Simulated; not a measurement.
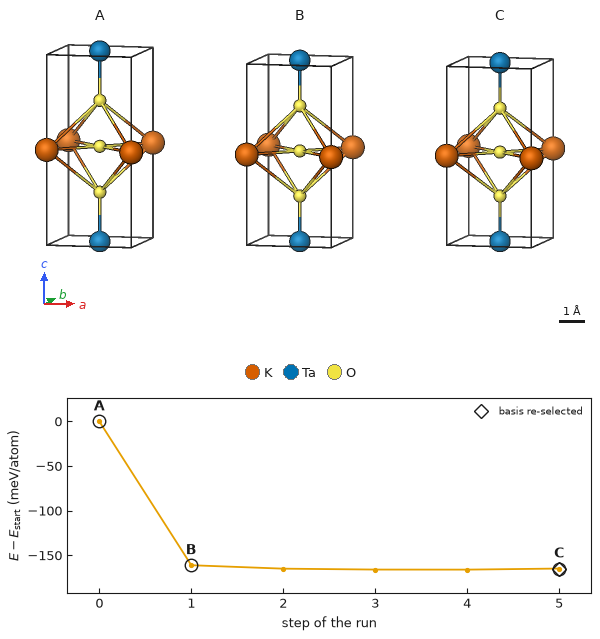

Frames of a relaxation of crystalline KTaO₃ (a generated structure, set up in P4/mmm) (coarse preliminary run), marked on the history of the run. A ball-and-stick model of the cell of the calculation, seen slightly off an axis.

These are results of DFT PBE, scalar-relativistic, plane waves, PAW, not measurements. (plane-wave cutoff 420 eV; k-point mesh 6 × 6 × 2; occupations gaussian; smearing width 0.1 eV; no spin polarisation; cell and atoms relaxed; force threshold 0.04 eV/Å; at most 70 steps)

Question: What happens along the run?

Answer: The largest moves relative to the cell, 0.034 Å, are those of O atoms. Ta and K stay in place. The drawn cell changes as follows: a = b 3.527 → 3.537 Å (+0.3 %), c 7.755 → 7.279 Å (−6.1 %); the volume changes by −5.6 %. Near-neighbour distances that change, for instance: O–Ta 2.009 → 1.851 Å, K–O 3.116 → 3.075 Å, K–K 3.527 → 3.537 Å, K–O 2.494 → 2.501 Å. Bond angles that change, for instance: K–O–K 106.3° → 108.9°. The space group stays P4/mmm (No. 123). Over 4 accepted moves (5 points after the start) the energy falls by 165 meV per atom. The largest force component goes from 3 to 0.0029 eV/Å. Pressure: −11.11 GPa at the start and −0.15 GPa at the end. At 1 point the geometry stayed and the basis and grid were re-selected for the new cell (energy shift of 1.2 meV per atom at most each time). Energy changes below include the shifts from bases selected anew. From step 0 to 1: O atoms move most (0.06 Å), volume −5.0 %, energy −161 meV per atom. From step 1 to 5: O atoms move most (0.02 Å), volume −0.6 %, energy −3.7 meV per atom.

| step | E − E(0), meV/atom | largest force component, eV/Å | pressure, GPa | volume, Å³/atom | note |
| --- | --- | --- | --- | --- | --- |
| 0 | 0.00 | 2.9834 | -11.11 | 19.291 |  |
| 1 | -161.00 | 0.2429 | -1.08 | 18.325 |  |
| 2 | -164.85 | 0.3142 | -0.08 | 18.354 |  |
| 3 | -165.86 | 0.0687 | -0.10 | 18.223 |  |
| 4 | -165.93 | 0.0011 | -0.01 | 18.210 |  |
| 5 | -164.72 | 0.0029 | -0.15 | 18.210 | same geometry, new basis |

Limits of the set-up: the k-point mesh may be coarse for a cell with partly filled bands.

The PBE cell relaxation behind this (5 atoms in its input) took 37 s of wall time on one thread of Intel Xeon at 2.5 GHz (Skylake/Cascade Lake), with a peak memory of 0.4 GiB. Launch command: `dft run input.yaml --threads 1 --pin off --max-ram 2560MiB --backend cpu --events-out ev --progress --plain --runs-dir out`. The host was shared with other jobs. The program was a development build.
